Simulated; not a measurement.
Scan of the k-point mesh.
- system: In (C2/m, 1 atom in the cell)
- method: unnamed code, DFT, LDA (PW92), plane waves (420 eV) with PAW, scalar-relativistic; Fermi–Dirac smearing of 0.1 eV
ΔE is the free energy less its value at the densest setting, 17×17×21.
Dashed lines or grey bands mark the tolerance: 1 meV/atom.
On logarithmic panels, open markers lie below the reference value and filled ones above.
Values: 2×2×2, 3×3×4, 4×4×5, 6×6×7, 7×7×9, 9×9×12, 12×12×15 and 17×17×21.

How do the results converge (to 1 meV/atom)?

Answer. The free energy at the last setting but one, 12×12×15, is still more than 1 meV/atom from the densest setting's value, so the scan doesn't show it converged. It is off by 520 meV/atom at 2×2×2, 18 meV/atom at 6×6×7 and 1.9 meV/atom at 12×12×15.

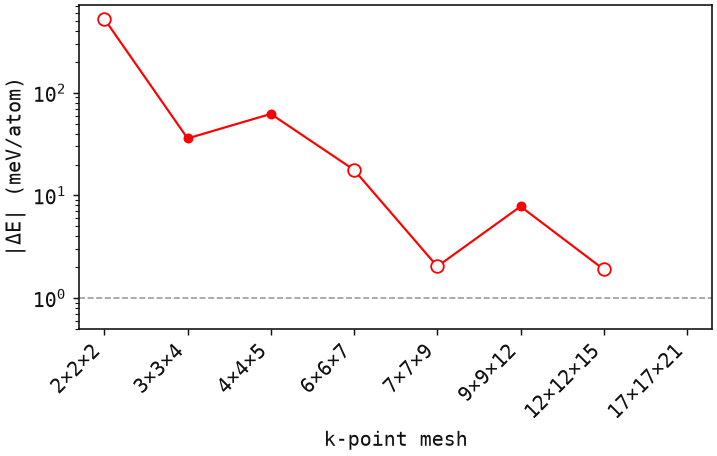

Cost: 8 timed runs behind this took 0.32 to 13 s of wall time each (median 1.1 s), on 2 threads of Arm Neoverse V1. The hosts were shared, and the program was a development build.
